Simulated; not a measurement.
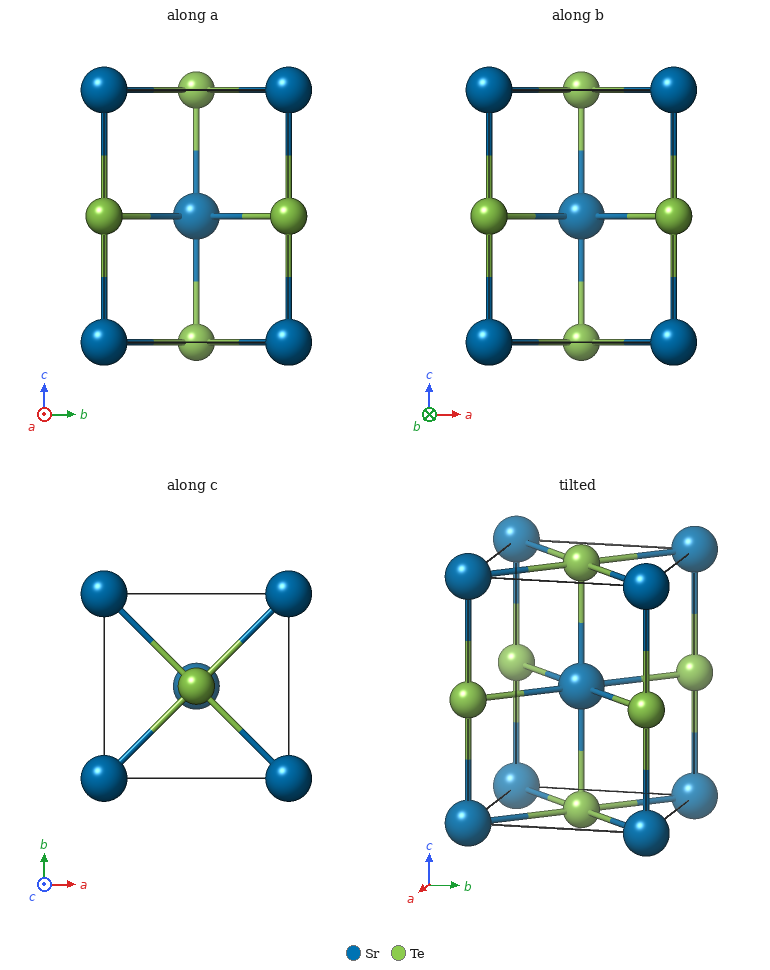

Ball-and-stick drawing of the structure, looking along the a axis, along the b axis, along the c axis and slightly off an axis. The frame is the conventional unit cell; atoms at its boundary are shown with their periodic copies.

Lattice parameters: a = 4.869 Å, b = 4.869 Å, c = 6.655 Å, α = 90.00°, β = 90.00°, γ = 90.00°. Put a along x and b in the xy plane.

**Turn the picture into a POSCAR file.**

```
Sr Te
1.0
     4.869    0.000    0.000
     0.000    4.869    0.000
     0.000    0.000    6.655
Sr Te
2 2
Direct
  0.0000 0.0000 0.0000
  0.5000 0.5000 0.5000
  0.0000 0.0000 0.5000
  0.5000 0.5000 0.0000
```

Starting structure: a structure type filled with these elements by a generator (whether the compound takes this form wasn't checked). The cell was then strained or its atoms displaced on purpose. It went into a calculation with the program.

The HSE06 single point behind this (2 atoms in its input) took 14 s (wall time) on 4 threads (processor not recorded). The program was a development build.
